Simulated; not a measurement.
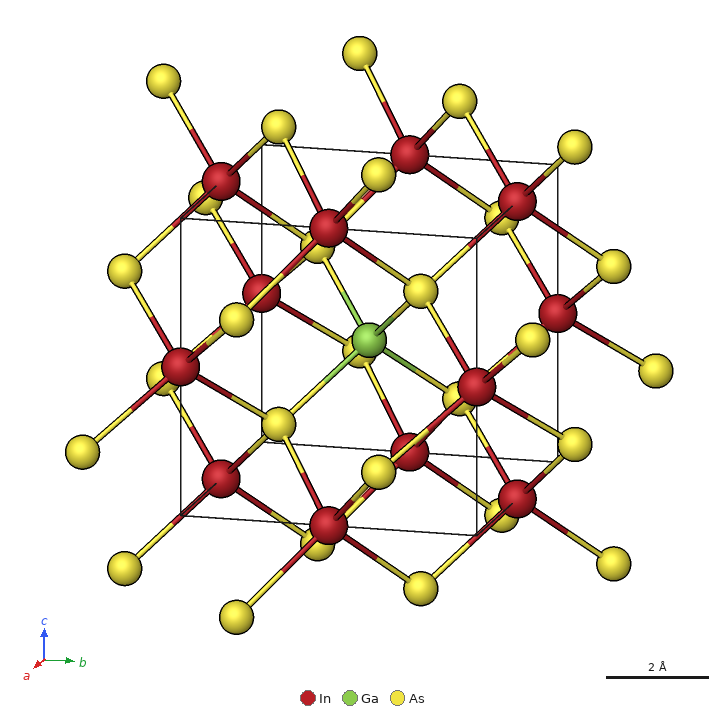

An orthographic ball-and-stick view of the structure, slightly off an axis. One simulation cell is outlined, and atoms on its boundary appear in each equivalent place. The first bonded neighbours in the surrounding cells are also shown.

Full input:
```yaml
crystal:
  lattice:
    - [6.0773631, 0.0, 0.0]
    - [0.0, 6.0773631, 0.0]
    - [0.0, 0.0, 6.0773631]
  atoms:
    - { symbol: In, position: [0.5, 0.0, 0.0] }
    - { symbol: In, position: [0.0, 0.0, 0.5] }
    - { symbol: In, position: [0.0, 0.5, 0.0] }
    - { symbol: Ga, position: [0.5, 0.5, 0.5] }
    - { symbol: As, position: [0.260061, 0.739939, 0.260061] }
    - { symbol: As, position: [0.260061, 0.260061, 0.739939] }
    - { symbol: As, position: [0.739939, 0.739939, 0.739939] }
    - { symbol: As, position: [0.739939, 0.260061, 0.260061] }
basis:
  ecutwfc: 500
kpoints:
  mp_grid: { grid: [6, 6, 6] }
  band_path:
    path:
      - [[0.0, 0.0, 0.0], [0.0, 0.5, 0.0], [0.5, 0.5, 0.0], [0.0, 0.0, 0.0], [0.5, 0.5, 0.5], [0.0, 0.5, 0.0]]
      - [[0.5, 0.5, 0.5], [0.5, 0.5, 0.0]]
    npoints: 14
hamiltonian:
  xc: r2scan
scf:
  occupations: { method: gaussian, width: 0.1 }
  n_extra_bands: 20
output:
  forces: true
  stress: true
  eigenvalues: true
  populations: true
  dos: { projected: true, de: 0.02, nscf_kmesh: { grid: [8, 8, 8] } }
  bader: true
  write_density: true
  write_potential: true
  elf: true
  volumetric_format: npy
```
Run as:
```sh
dft run input.yaml --threads 4 --pin off --max-ram 8192MiB --backend cpu --events-out ev --progress --plain --runs-dir out
```

The numbers come from DFT r2SCAN, scalar-relativistic, plane waves, PAW, using an energy cutoff of 500 eV, the zone sampled with 6×6×6 points, Gaussian smearing of 0.1 eV, no spin polarisation.

### What charge does Bader's analysis assign to each element?

In +0.83 e; Ga +0.76 e; As -0.81 e.

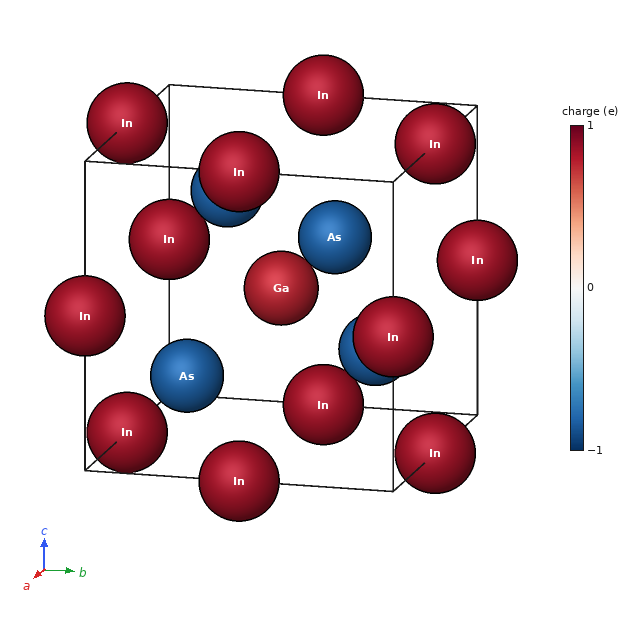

The atoms coloured by those charges.

Its origin is a structure type filled with these elements by a generator (whether the compound takes this form wasn't checked). Earlier steps of the study, as a rule a relaxation of our own, may have changed the cell and positions, so they can lie some per cent off the listed ones. An electronic-structure calculation with the program was run on it.

Run time: the r2SCAN single point behind this (8 atoms in its input) took 2.8 min on 4 threads of Arm Neoverse N1, with a peak memory of 1.8 GiB. The host was shared, and the program was a development build.
